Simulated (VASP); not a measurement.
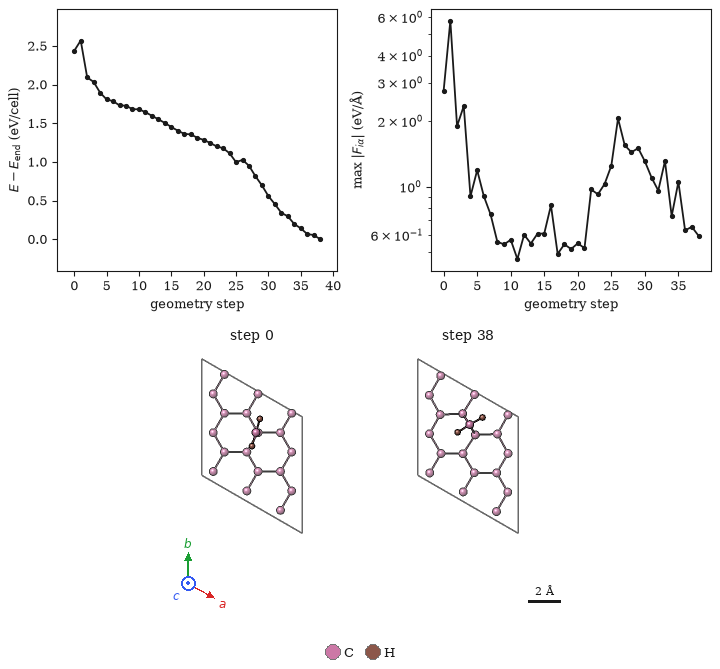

First and last geometry of a relaxation of a slab of composition H2C19, with the history of the run. A ball-and-stick model of the cell of the calculation, outlined in the plane, without the vacuum (origin shifted), seen along the c axis.

The run lets the atoms move in a fixed cell.

Method: Kohn-Sham DFT of a periodic cell, PBE with D3(BJ), VASP PAW PBE potentials, recommended in VASP.

Input
```
SYSTEM = H2C19
PREC     = Accurate       ! precision mode
ENCUT    = 520            ! plane-wave cutoff, eV
EDIFF    = 1E-6           ! SCF threshold, eV
ISMEAR   = 0              ! smearing method
SIGMA    = 0.05           ! smearing width, eV
LREAL    = Auto         
LASPH    = .TRUE.         ! aspherical terms in the spheres
NELM     = 80             ! most SCF steps
ALGO     = Fast           ! electronic algorithm
ISIF     = 2              ! what is computed and relaxed
LWAVE    = .FALSE.        ! write WAVECAR
LCHARG   = .FALSE.        ! write CHGCAR
GGA      = PE             ! functional
IVDW     = 12             ! dispersion correction
IBRION   = 2              ! ionic algorithm
NSW      = 80             ! ionic steps
EDIFFG   = -0.03          ! ionic threshold
```

Run as
```bash
cat potpaw_PBE.64/C/POTCAR potpaw_PBE.64/H/POTCAR > POTCAR
mpirun -np 1 vasp_std > vasp.out
```

> What do the curves and the structures tell?

The run was cut off at its time limit before the relaxation converged, so the last structure is only a point on the way. Over 38 geometry steps the energy falls by 2.436 eV per cell of the calculation. Largest force component: 2.8 eV/Å at the start, 0.6 eV/Å at the end. The atom that moves furthest relative to the structure's centre is an H atom (1.11 Å at 82° to the normal (+c side)). By element the largest moves are H 1.11 Å, C 0.55 Å. The cell doesn't change. Some distances before and after: C–C 2.055 → 1.534 Å, C–C 2.071 → 2.527 Å, C–C 1.424 → 1.572 Å, C–C 1.424 → 1.482 Å. New near contacts form, among them: C–C (2.06 → 1.53 Å). Bond angles that change, for instance: C–C–C 87.1° → 59.5°, C–C–C 87.9° → 115.4°, C–C–C 94.9° → 117.4°. At step 1 the optimiser overshot: the energy rose above the start, and later steps came back. It ran on 1 thread of Intel(R) Xeon(R) Platinum 8375C CPU @ 2.90GHz (Ice Lake), with other jobs on the host.

```csv
step,"E − E(0), meV/atom","largest force component, eV/Å"
0,0.00,2.7584
1,6.33,5.7822
2,-16.38,1.8965
3,-19.18,2.3461
4,-25.79,0.9030
5,-29.94,1.1903
6,-30.99,0.9031
7,-33.64,0.7457
8,-33.76,0.5599
9,-35.98,0.5429
10,-35.99,0.5706
11,-37.81,0.4655
13,-42.19,0.5485
14,-44.43,0.6086
16,-49.18,0.8210
17,-51.15,0.4915
19,-53.50,0.5174
20,-54.91,0.5496
22,-58.87,0.9711
23,-59.94,0.9225
25,-68.58,1.2479
26,-67.16,2.0575
28,-77.23,1.4387
29,-82.87,1.5036
31,-94.41,1.1013
32,-99.78,0.9598
34,-106.68,0.7331
35,-109.31,1.0518
37,-113.46,0.6544
38,-116.01,0.5958
```

Cost: the PBE+D3(BJ) relaxation behind this (21 atoms in its input) was stopped at its time limit after 61 min of wall time on one MPI rank of Intel Xeon Platinum 8375C (Ice Lake). The machine was shared with other jobs, which can slow a run.
